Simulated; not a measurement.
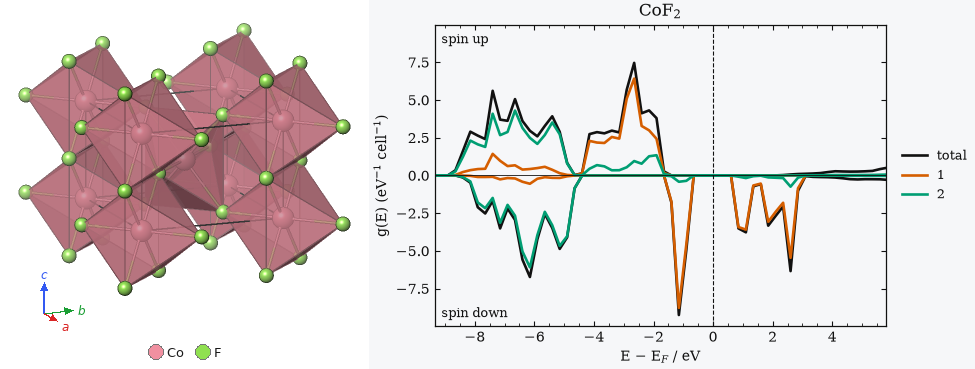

Density of states, beside the structure. Energies are counted from the Fermi level. The partial curves are projected on Löwdin-orthogonalised atomic shells. Spin-down states are drawn negative.

Structure: CoF2, space group P4_2/mnm, 6 atoms in the cell, a structure borrowed from another compound; a = 4.78 Å, b = 4.78 Å, c = 3.14 Å, α = 90.00°, β = 90.00°, γ = 90.00°.

Level of theory: DFT with r2SCAN, PAW plane waves, spin-polarised, 5×5×7 k mesh, 500 eV cutoff, Fermi-Dirac smearing of 0.05 eV.

> The numbered curves are projections. Which is which? The candidates: Co 3d, F 2p.

1 is Co 3d; 2 is F 2p.

> Metal or insulator, going by the density of states?

There is a gap; over the k points computed it is 1.65 eV.

Gaps of Fe, Co and Ni magnets come out somewhat low on these PAW datasets. This magnetic state lies 6 meV an atom above the lowest one found. The structure was built from a prototype or by substitution, so it need not be a known phase.

The run behind this (6 atoms in its input) needed 1.7 min (wall time) on one thread (processor not recorded). The program was a development build.
